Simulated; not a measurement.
Consider Te2Mo.

The calculation's input:

```
crystal:
  lattice:
    - [3.4482708896, 0.0, 0.0]
    - [0.0, 6.3193361135, 0.0]
    - [0.0, 0.0, 13.0077083113]
  atoms:
    - { symbol: Mo, position: [0.0, 0.6085291361, 0.4991755361] }
    - { symbol: Mo, position: [0.5, 0.3914708639, 0.9991755361] }
    - { symbol: Mo, position: [0.0, 0.026861967, 0.0130030306] }
    - { symbol: Mo, position: [0.5, 0.973138033, 0.5130030306] }
    - { symbol: Te, position: [0.0, 0.8649823079, 0.6638090686] }
    - { symbol: Te, position: [0.5, 0.1350176921, 0.1638090686] }
    - { symbol: Te, position: [0.0, 0.6382465057, 0.1142938954] }
    - { symbol: Te, position: [0.5, 0.3617534943, 0.6142938954] }
    - { symbol: Te, position: [0.0, 0.2889191288, 0.8484670917] }
    - { symbol: Te, position: [0.5, 0.7110808712, 0.3484670917] }
    - { symbol: Te, position: [0.0, 0.2205479666, 0.3970723775] }
    - { symbol: Te, position: [0.5, 0.7794520334, 0.8970723775] }
basis:
  ecutwfc: 420
kpoints:
  mp_grid: { grid: [10, 6, 4] }
hamiltonian:
  xc: pbe
  dispersion: d3bj
scf:
  occupations: { method: fermi_dirac, width: 0.1 }
output:
  forces: true
  stress: true
  eigenvalues: true
  write_density: true
  write_potential: true
  elf: true
  volumetric_format: npy
relax:
  adjacent_minimum: "off"
  f_tol: 0.002
  max_steps: 60
  cell: { stress_tol: 0.02, p_target: 1.5 }
```

Launched as:

```sh
dft run input.yaml --threads 8 --pin off --max-ram 22528MiB --backend cpu --events-out ev --progress --plain --runs-dir out
```

Below, planes, directions and counts refer to the conventional cell (a = 3.45 Å, b = 6.31 Å, c = 13.02 Å, α = 90.00°, β = 90.00°, γ = 90.00°).

The fields are those of the relaxed geometry.

Space group Pmn2₁; computed without spin polarisation.

Computed with DFT PBE+D3(BJ), scalar-relativistic, plane waves, PAW.

**What can the converged valence pseudo-density and electron localisation function tell about the bonding?**

Te–Mo (2.69 Å): ρ at the midpoint is about 0.45 e/Å³; the ELF is about 0.45 at the midpoint.
Te–Mo (2.79 Å): ρ at the midpoint is about 0.41 e/Å³; the ELF peaks at about 0.70 between the atoms.

**Metal or insulator at this level of theory?**

It has no gap at the Fermi level in this calculation; for some compounds with open d or f shells that is a failure of the functional, or of the magnetic order tried, and not a property.

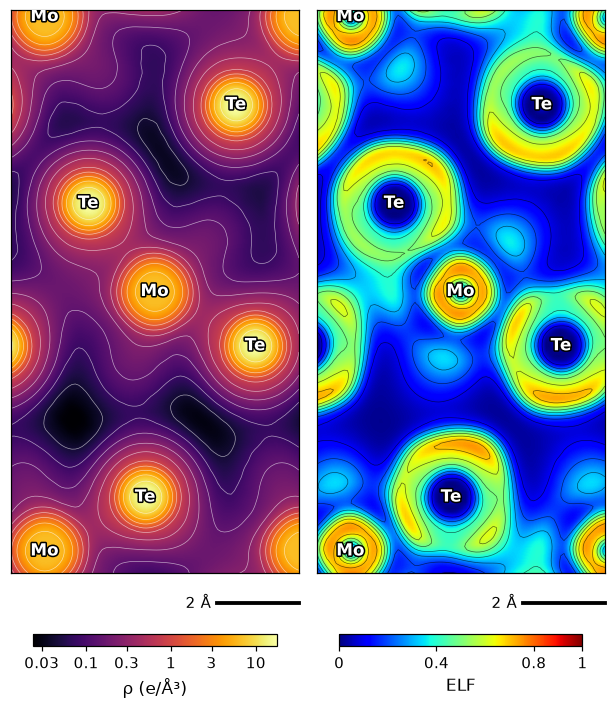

Computed valence pseudo-density and electron localisation function on the (100) plane of the conventional cell, in this order. 

Core electrons are frozen (PAW), and the valence fields are smoothed inside the atomic spheres.

The PBE+D3(BJ) cell relaxation behind this (12 atoms in its input) took 4.8 min of wall time on 8 threads of Arm Neoverse V2, with a peak memory of 2.6 GiB. The host was shared with other jobs. The program was a development build.
